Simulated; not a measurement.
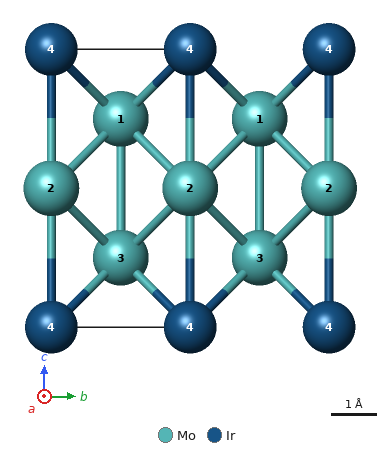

Crystalline Mo$_{3}$Ir (a generated structure, set up in P4/mmm) (coarse preliminary run), before the relaxation. Style: ball-and-stick. Shown: the cell of the calculation, repeated 1 × 2 × 1 with one cell outlined, along the a axis.

These are results of an electronic-structure code, DFT PBE, scalar-relativistic, plane waves, PAW, not measurements.

Input
```yaml
crystal:
  lattice:
    - [3.09100426, 0.0, 0.0]
    - [0.0, 3.09100426, 0.0]
    - [0.0, 0.0, 6.18200853]
  atoms:
    - { symbol: Mo, position: [0.5, 0.5, 0.75] }
    - { symbol: Mo, position: [0.0, 0.0, 0.5] }
    - { symbol: Mo, position: [0.5, 0.5, 0.25] }
    - { symbol: Ir, position: [0.0, 0.0, 0.0] }
basis:
  ecutwfc: 420
kpoints:
  mp_grid: { grid: [6, 6, 4] }
hamiltonian:
  xc: pbe
scf:
  occupations: { method: gaussian, width: 0.1 }
  lower_state_search: "off"
output:
  forces: true
  stress: true
  eigenvalues: true
relax:
  adjacent_minimum: "off"
  f_tol: 0.04
  max_steps: 70
  cell: { stress_tol: 0.4 }
```

Run as
```bash
dft run input.yaml --threads 1 --pin off --max-ram 2560MiB --backend cpu --events-out ev --progress --plain --runs-dir out
```

Where does the relaxation end?

Answer. The largest moves relative to the cell, 0.028 Å, are those of Mo1 and Mo3. Mo3 goes along +c. Ir stays in place. The volume changes by +5.6 %, with a = b 3.091 → 3.219 Å (+4.2 %), c 6.182 → 6.018 Å (−2.7 %). Among the contacts that change: Mo1–Mo3 3.091 → 2.952 Å, Mo2–Ir4 3.091 → 3.009 Å, Mo1–Ir4 2.677 → 2.744 Å, Mo1–Mo2 2.677 → 2.713 Å. The space group stays P4/mmm (No. 123). Over 5 accepted moves (6 points after the start) the energy falls by 0.267 eV per cell of the calculation. Largest force component: 1 eV/Å at the start, 0.0016 eV/Å at the end. The pressure goes from 17.27 to −0.02 GPa. At 1 point the geometry stayed and the basis and grid were re-selected for the new cell (energy shift of 1.0 meV per cell of the calculation at most each time). Cost: 21 s on 1 thread of Arm Neoverse V2 (shared host), peak memory 0.36 GiB.

History of the run:

```csv
step,"E − E(0), meV/atom","largest force component, eV/Å","pressure, GPa","volume, Å³/atom",note
0,0.00,1.0065,17.27,14.766,
1,-26.82,0.4492,-12.06,16.413,
2,-64.69,0.1821,-1.56,15.688,
3,-66.31,0.0742,0.65,15.556,
4,-66.56,0.0202,0.41,15.570,
5,-66.60,0.0017,-0.01,15.593,
6,-66.86,0.0016,-0.02,15.593,"same geometry, new basis"
```

Final geometry:

```
CELL_PARAMETERS angstrom
3.21944 0.00000 0.00000
0.00000 3.21944 0.00000
0.00000 0.00000 6.01783
ATOMIC_POSITIONS crystal
Mo 0.50000 0.50000 0.74528
Mo 0.00000 0.00000 0.50000
Mo 0.50000 0.50000 0.25472
Ir 0.00000 0.00000 0.00000
```

The end point in the same view:

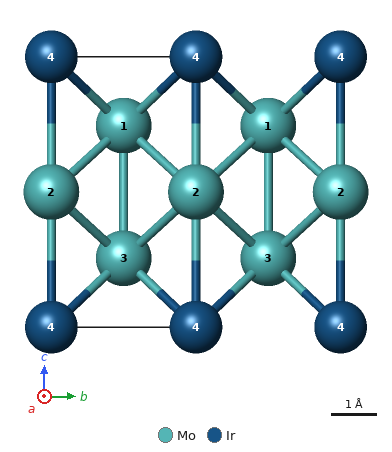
